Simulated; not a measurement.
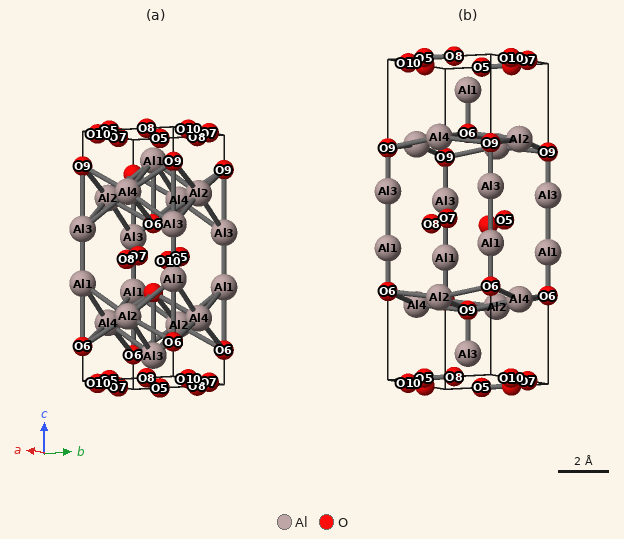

The structure of a crystal of Al2O3 (built on the K2Ga3-139 type type) before (left) and after (right) a relaxation, at one scale.

The picture is a ball-and-stick view of the conventional cell (2 times the calculation's cell), seen from a free direction. Lengths and directions refer to the drawn axes.

Theory: DFT, PBEsol, plane waves, PAW. (plane-wave cutoff 420 eV; k-point mesh 8 × 8 × 8; occupations fermi dirac; smearing width 0.03 eV; no spin polarisation; cell and atoms relaxed; force threshold 0.01 eV/Å; at most 120 steps)

What changed between the two?

Answer. The largest moves relative to the cell, 1.78 Å, are those of O6 and O9. O9 goes along −c. Largest moves by element: O 1.78 Å, Al 0.27 Å. The volume changes by +64.6 %, with a = b 4.170 → 4.722 Å (+13.2 %), c 10.053 → 12.909 Å (+28.4 %). Some distances before and after: Al1–O6 2.534 → 1.743 Å, O5–O10 1.737 → 2.371 Å, Al1–Al2 2.519 → 3.147 Å, O5–O8 1.714 → 1.368 Å. New near contacts form: O5–O8 (1.71 → 1.37 Å), O7–O10 (1.71 → 1.37 Å). The space group stays I4/mmm (No. 139). After 21 accepted moves (26 points after the start) the energy has fallen by 16.844 eV per cell of the calculation. The largest force component goes from 9.7 to 0.008 eV/Å. Pressure: 65.93 GPa at the start and 0.02 GPa at the end. At 5 points the geometry stayed and the basis and grid were re-selected for the new cell (energy shift of 0.713 eV per cell of the calculation at most each time). Cost: 2.1 min on 4 threads of AMD EPYC (Zen 3) (shared host), peak memory 0.68 GiB.
